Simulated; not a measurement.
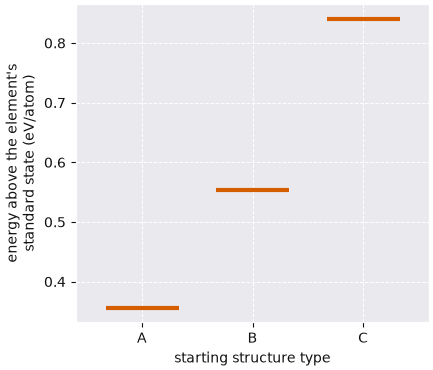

The picture above shows the energy above the element's standard state of each starting structure type for B. The labels are replaced by letters. In alphabetical order the cases are: C type; F type; Hg type.

Method: a formula put on the sites of a structure type, uncorrected energy per atom over the elements' standard states (H N O F Cl as gases), plane-wave PAW DFT, cell and atoms relaxed at 0 K and 0 GPa, spin start parallel or as listed, metals to 4 meV/atom. Level: PBE, no spin polarisation.

```tsv
setting	value
wave cutoff	420 eV
```

The names give the starting types; a cell can relax into another structure.

> Which letter stands for which starting structure type?

A: Hg type (0.356 eV/atom); B: F type (0.553 eV/atom); C: C type (0.841 eV/atom).

Time and hardware: 3 timed runs behind this (PBE cell relaxation; inputs of 2 to 8 atoms) needed 29 to 95 s of wall time each, on one thread (processor not recorded). The program was a development build.
